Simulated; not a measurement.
**What a change does: single-point calculation on NiS2**

System: NiS2 (R3m, 3 atoms in the cell).
Method of run 1: DFT, PBE, plane waves, PAW, no spin polarisation.

The structure was built on a prototype by a generator. The geometry comes from this level: r2scan-rvv10 (a point of a series of volumes). Text and figures count atoms from 1; the logs count them from 0 in places.

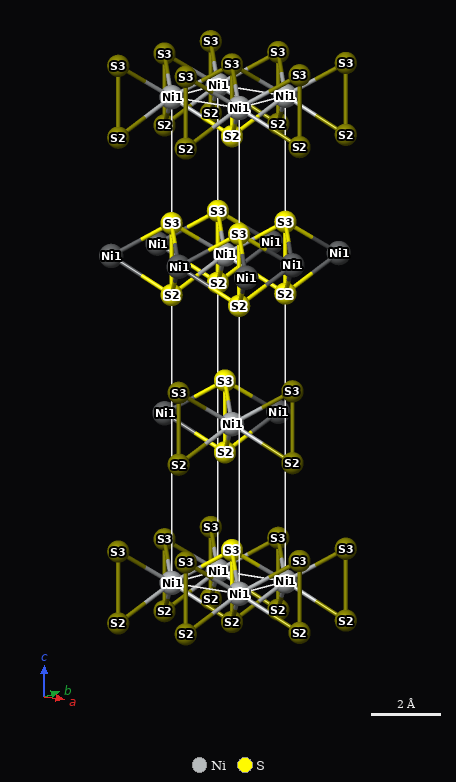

**Figure 1.** The input geometry (ball-and-stick view of the cell 3 times as large as that of the calculation, set on its symmetry axes, seen slightly off an axis; neighbours outside the cell are drawn fainter; atoms are numbered from 1 in the order of the input).

Input file, run 1:
```yaml
crystal:
  lattice:
    - [1.6782328649, 0.9689281963, 4.7825105]
    - [-1.6782328649, 0.9689281963, 4.7825105]
    - [0.0, -1.9378563927, 4.7825105]
  atoms:
    - { symbol: Ni, position: [-3.14088e-05, -3.14088e-05, -3.14088e-05] }
    - { symbol: S, position: [0.4072587173, 0.4072587173, 0.4072587173] }
    - { symbol: S, position: [0.2594393581, 0.2594393581, 0.2594393581] }
kpoints:
  mp_grid: { grid: [4, 4, 4] }
hamiltonian:
  xc: pbe
scf:
  occupations: { method: fermi_dirac, width: 0.02 }
  n_extra_bands: 4
output:
  forces: true
  stress: true
  eigenvalues: true
basis:
  ecutwfc: 260
```

Command:
```bash
dft run input.yaml --threads 2 --pin off --max-ram 2764MiB --backend cpu --events-out ev --progress --plain --runs-dir out
```

Hardware: 2 threads of Arm Neoverse V1, 24 GiB of memory available, shared host.

Output, shortened to warnings, some set-up lines, iterations and results (run 1):
```
Warning: basis.ecutwfc = 260 eV is below the records' recommended 420 eV, and the density's cutoff is lower with it unless basis.ecutrho_ratio is high enough to keep the records' density cutoff: compare with a run at a higher cutoff
Basis set: ecut = 260 eV, 445 PW (Γ), FFT grids on a1−a3, a2−a3, a3, exchange–correlation on 36×36×60 points (8 copies of the dense FFT grid, shifted against one another)
Symmetry: 6 space group operations
k-points: 13 of 64 (time reversal used)
Initial density: superposition of atomic densities (neutral atoms: chi_scale 0, normalization atom), corrected by the library's trained network
[...]
SCF iter   1: F=—  HF=-7642.154327 eV  |F-HF|=—  |Δ(HF+E_count)|=         —  Δρ=1.54e-2  dr2=1.03e-1  ethr=1.77e-3  ⟨swp⟩=6.4  Hψ=1250  notcnv=0
SCF iter   2: F=—  HF=-7642.595083 eV  |F-HF|=—  |Δ(HF+E_count)|=   4.41e-1  Δρ=1.15e-1  dr2=4.37e0  ethr=3.44e-4  ⟨swp⟩=2.8  Hψ=620  notcnv=0  recentre
SCF iter   3: F=—  HF=-7642.254337 eV  |F-HF|=—  |Δ(HF+E_count)|=   3.41e-1  Δρ=7.45e-2  dr2=2.00e0  ethr=3.44e-4  ⟨swp⟩=2.1  Hψ=551  notcnv=0
SCF iter   4: F=—  HF=-7642.112732 eV  |F-HF|=—  |Δ(HF+E_count)|=   1.42e-1  Δρ=3.31e-2  dr2=6.33e-1  ethr=3.44e-4  ⟨swp⟩=3.2  Hψ=539  notcnv=0  defer=1
SCF iter   5: F=—  HF=-7642.049614 eV  |F-HF|=—  |Δ(HF+E_count)|=   6.31e-2  Δρ=7.57e-3  dr2=1.74e-2  ethr=3.44e-4  ⟨swp⟩=2.9  Hψ=529  notcnv=0
SCF iter   6: F=—  HF=-7642.048367 eV  |F-HF|=—  |Δ(HF+E_count)|=   1.25e-3  Δρ=1.15e-3  dr2=4.09e-4  ethr=5.79e-5  ⟨swp⟩=2.0  Hψ=400  notcnv=0
SCF iter   7: F=—  HF=-7642.048550 eV  |F-HF|=—  |Δ(HF+E_count)|=   1.83e-4  Δρ=4.22e-4  dr2=4.96e-5  ethr=1.36e-6  ⟨swp⟩=1.8  Hψ=269  notcnv=0
SCF iter   8: F=—  HF=-7642.048535 eV  |F-HF|=—  |Δ(HF+E_count)|=   1.58e-5  Δρ=1.01e-4  dr2=4.91e-6  ethr=1.65e-7  ⟨swp⟩=2.2  Hψ=367  notcnv=0
SCF iter   9: F=—  HF=-7642.048536 eV  |F-HF|=—  |Δ(HF+E_count)|=   1.68e-6  Δρ=2.81e-5  dr2=5.15e-7  ethr=1.64e-8  ⟨swp⟩=2.1  Hψ=309  notcnv=0
SCF iter  10: F=—  HF=-7642.048537 eV  |F-HF|=—  |Δ(HF+E_count)|=   2.96e-7  Δρ=1.05e-5  dr2=1.01e-7  ethr=1.72e-9  ⟨swp⟩=2.0  Hψ=351  notcnv=0
SCF iter  11: F=-7642.048537 eV  HF=-7642.048537 eV  |F-HF|=2.39e-8  |Δ(HF+E_count)|=   6.01e-9  Δρ=6.88e-6  dr2=2.68e-8  ethr=3.33e-10  ⟨swp⟩=4.0  Hψ=730  notcnv=0
SCF 1 converged in 11 iterations: F = -7642.048537 eV  dr2 = 2.68e-8
SCF converged after 11 iterations
Free energy (F): -7642.048537 eV
Harris-Foulkes:  -7642.048537 eV  (|F-HF|=2.39e-8)
Internal energy: -7642.041991 eV  (E = F + TS)
E sigma→0 (E₀):  -7642.045264 eV
Entropy (-TS):   -0.006545 eV (-2.182 meV/atom)
Fermi energy:    10.884449 eV
--- Per-component energies (eV) ---
  E_band       = -404.571389
  E_kinetic    = 507.615011
  E_local      = -5647.216395  (includes V_loc(G=0)·N_el)
  E_nonlocal   = 716.686157
  E_hartree    = 2442.709994
  E_xc         = -280.698903
  E_vxc        = -286.632388  (∫ρ·V_xc dr)
  E_paw        = -2852.302082  (= ΣΔE_a)
  E_vpaw       = -580.442821  (= ΣTr[D̂ρ^β])
  E_aug_tail   = -0.011215  (compensation charges beyond the density's cutoff)
  E_ewald      = -2528.824559
  E_smearing   = -0.006545  (= −TS)
  E_closure    = -0.000000  (closes the sum)
  Σ components = -7642.048537   (vs F -7642.048537, Δ=0.00e0)
--- Forces (eV/Å), atoms counted from 1 ---
  atom   1  Ni     0.00000000     0.00000000    -0.00728769
  atom   2  S      0.00000000    -0.00000000     1.37572347
  atom   3  S     -0.00000000     0.00000000    -1.36857592
  max |Σ_I F_I| component: 1.40e-4 eV/Å
--- Stress (GPa, compression-positive) ---
       15.001029      -0.000000      -0.000000
       -0.000000      15.001029       0.000000
       -0.000000       0.000000      13.497956
  P = ⅓ Tr σ = 14.5000 GPa (145.000 kbar)
```

The input of run 2 differs as follows (lines with − go, lines with + come):
```diff
-    - [1.6782328649, 0.9689281963, 4.7825105]
-    - [-1.6782328649, 0.9689281963, 4.7825105]
-    - [0.0, -1.9378563927, 4.7825105]
+    - [1.7919626502, 1.0345901184, 5.106609678]
+    - [-1.7919626502, 1.0345901184, 5.106609678]
+    - [0.0, -2.0691802369, 5.106609678]
```

Predict how the results change.

With the same functional and potentials, run 2 lies 63.9 meV per atom lower. The pressure goes from 14.50 to −4.86 GPa. The largest force goes from 1.376 to 0.938 eV/Å. The volume per atom goes from 15.55 to 18.93 Å³. The SCF takes 13 iterations against 11. The plane waves at Γ go from 445 to 541.

Output, shortened to warnings, some set-up lines, iterations and results (run 2):
```
Warning: basis.ecutwfc = 260 eV is below the records' recommended 420 eV, and the density's cutoff is lower with it unless basis.ecutrho_ratio is high enough to keep the records' density cutoff: compare with a run at a higher cutoff
Basis set: ecut = 260 eV, 541 PW (Γ), FFT grids on a1−a3, a2−a3, a3, exchange–correlation on 40×40×60 points (8 copies of the dense FFT grid, shifted against one another)
Symmetry: 6 space group operations
k-points: 13 of 64 (time reversal used)
Initial density: superposition of atomic densities (neutral atoms: chi_scale 0, normalization atom), corrected by the library's trained network
[...]
SCF iter   1: F=—  HF=-7642.339219 eV  |F-HF|=—  |Δ(HF+E_count)|=         —  Δρ=1.40e-2  dr2=1.25e-1  ethr=1.77e-3  ⟨swp⟩=6.5  Hψ=1236  notcnv=0
SCF iter   2: F=—  HF=-7642.837998 eV  |F-HF|=—  |Δ(HF+E_count)|=   4.99e-1  Δρ=1.15e-1  dr2=5.57e0  ethr=4.17e-4  ⟨swp⟩=2.5  Hψ=604  notcnv=0  recentre
SCF iter   3: F=—  HF=-7642.508999 eV  |F-HF|=—  |Δ(HF+E_count)|=   3.29e-1  Δρ=8.16e-2  dr2=3.01e0  ethr=4.17e-4  ⟨swp⟩=2.0  Hψ=553  notcnv=0
SCF iter   4: F=—  HF=-7642.591424 eV  |F-HF|=—  |Δ(HF+E_count)|=   8.24e-2  Δρ=8.26e-2  dr2=3.74e0  ethr=4.17e-4  ⟨swp⟩=2.5  Hψ=438  notcnv=0
SCF iter   5: F=—  HF=-7642.653027 eV  |F-HF|=—  |Δ(HF+E_count)|=   6.16e-2  Δρ=8.73e-2  dr2=4.21e0  ethr=4.17e-4  ⟨swp⟩=1.2  Hψ=289  notcnv=0
SCF iter   6: F=—  HF=-7642.491809 eV  |F-HF|=—  |Δ(HF+E_count)|=   1.61e-1  Δρ=7.21e-2  dr2=2.85e0  ethr=4.17e-4  ⟨swp⟩=2.0  Hψ=330  notcnv=0
SCF iter   7: F=—  HF=-7642.294204 eV  |F-HF|=—  |Δ(HF+E_count)|=   1.98e-1  Δρ=3.78e-2  dr2=7.06e-1  ethr=4.17e-4  ⟨swp⟩=2.1  Hψ=440  notcnv=0
SCF iter   8: F=—  HF=-7642.242862 eV  |F-HF|=—  |Δ(HF+E_count)|=   5.13e-2  Δρ=8.49e-3  dr2=4.10e-2  ethr=4.17e-4  ⟨swp⟩=2.1  Hψ=424  notcnv=0
SCF iter   9: F=—  HF=-7642.240369 eV  |F-HF|=—  |Δ(HF+E_count)|=   2.49e-3  Δρ=1.22e-3  dr2=6.60e-4  ethr=1.37e-4  ⟨swp⟩=2.0  Hψ=347  notcnv=0
SCF iter  10: F=—  HF=-7642.240465 eV  |F-HF|=—  |Δ(HF+E_count)|=   9.67e-5  Δρ=4.06e-4  dr2=8.91e-5  ethr=2.20e-6  ⟨swp⟩=2.3  Hψ=326  notcnv=0
SCF iter  11: F=—  HF=-7642.240384 eV  |F-HF|=—  |Δ(HF+E_count)|=   8.16e-5  Δρ=2.20e-4  dr2=2.76e-5  ethr=2.97e-7  ⟨swp⟩=1.3  Hψ=260  notcnv=0
SCF iter  12: F=—  HF=-7642.240385 eV  |F-HF|=—  |Δ(HF+E_count)|=   1.70e-6  Δρ=3.74e-5  dr2=7.94e-7  ethr=9.21e-8  ⟨swp⟩=1.2  Hψ=268  notcnv=0
SCF iter  13: F=-7642.240385 eV  HF=-7642.240385 eV  |F-HF|=5.35e-8  |Δ(HF+E_count)|=   2.45e-8  Δρ=7.44e-6  dr2=6.96e-8  ethr=3.33e-10  ⟨swp⟩=2.9  Hψ=911  notcnv=0
SCF 1 converged in 13 iterations: F = -7642.240385 eV  dr2 = 6.96e-8
SCF converged after 13 iterations
Free energy (F): -7642.240385 eV
Harris-Foulkes:  -7642.240385 eV  (|F-HF|=5.35e-8)
Internal energy: -7642.233184 eV  (E = F + TS)
E sigma→0 (E₀):  -7642.236785 eV
Entropy (-TS):   -0.007202 eV (-2.401 meV/atom)
Fermi energy:    7.858825 eV
--- Per-component energies (eV) ---
  E_band       = -471.524862
  E_kinetic    = 496.764535
  E_local      = -5894.961595  (includes V_loc(G=0)·N_el)
  E_nonlocal   = 717.684792
  E_hartree    = 2536.026587
  E_xc         = -275.980384
  E_vxc        = -280.204536  (∫ρ·V_xc dr)
  E_paw        = -2853.428225  (= ΣΔE_a)
  E_vpaw       = -582.838847  (= ΣTr[D̂ρ^β])
  E_aug_tail   = -0.010246  (compensation charges beyond the density's cutoff)
  E_ewald      = -2368.328650
  E_smearing   = -0.007202  (= −TS)
  E_closure    = -0.000000  (closes the sum)
  Σ components = -7642.240385   (vs F -7642.240385, Δ=0.00e0)
--- Forces (eV/Å), atoms counted from 1 ---
  atom   1  Ni     0.00000000     0.00000000    -0.02006504
  atom   2  S      0.00000000     0.00000000    -0.91749488
  atom   3  S      0.00000000    -0.00000000     0.93782025
  max |Σ_I F_I| component: 2.60e-4 eV/Å
--- Stress (GPa, compression-positive) ---
       -4.243452       0.000000       0.000000
        0.000000      -4.243452       0.000000
        0.000000       0.000000      -6.090685
  P = ⅓ Tr σ = -4.8592 GPa (-48.592 kbar)
```

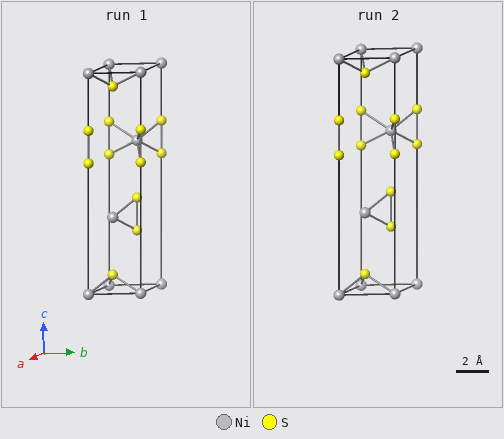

**Figure 2.** The two input geometries at one scale (ball-and-stick view of the cell 3 times as large as that of the calculation, set on its symmetry axes, seen slightly off an axis). No atom moves by more than 0.005 Å relative to the cell. Cell: a = b 3.356 → 3.584 Å (+6.8 %), c 14.348 → 15.320 Å (+6.8 %). Volume +21.7 %. Among the contacts that change: Ni–S 2.209 → 2.359 Å, S–S 2.121 → 2.265 Å.

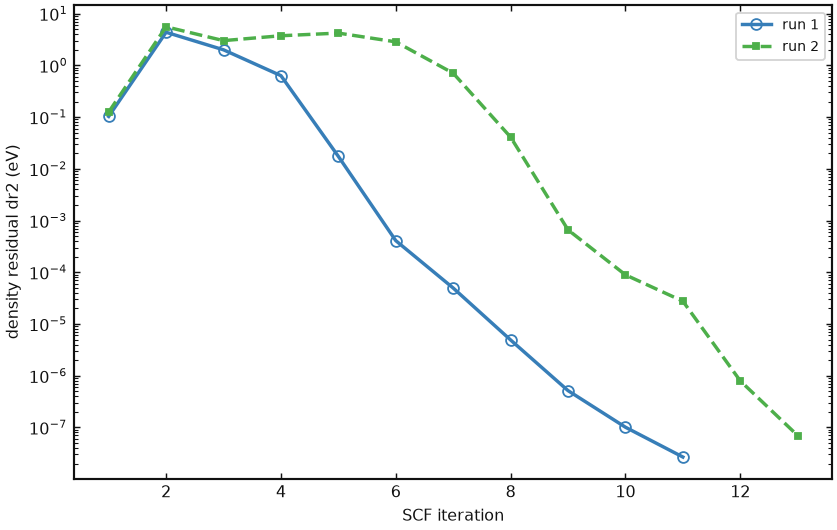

**Figure 3.** Convergence of the two runs: density residual dr2 against the SCF iteration. Run 1 takes 11 iterations in all, and run 2 takes 13.

The two runs side by side:

| quantity | run 1 | run 2 |
| --- | --- | --- |
| outcome | converged | converged |
| free energy per atom (eV) | −2547.3495 | −2547.4135 |
| energy per atom, smearing taken to zero (eV) | −2547.3484 | −2547.4123 |
| gap on the mesh (eV) | 0.00 | 0.00 |
| pressure (GPa) | 14.50 | −4.86 |
| volume per atom (Å³) | 15.55 | 18.93 |
| largest force (eV/Å) | 1.376 | 0.938 |
| SCF iterations | 11 | 13 |
| irreducible k-points | 13 | 13 |
| plane waves at Γ | 445 | 541 |
| wall time (shared host) | 0.7 s | 0.82 s |

For both runs: Warnings: the cutoff is below the recommended one. The run has no spin polarisation, so a magnetic state may lie lower. The k-point mesh may be coarse for a cell of this size, so the results may not be converged.
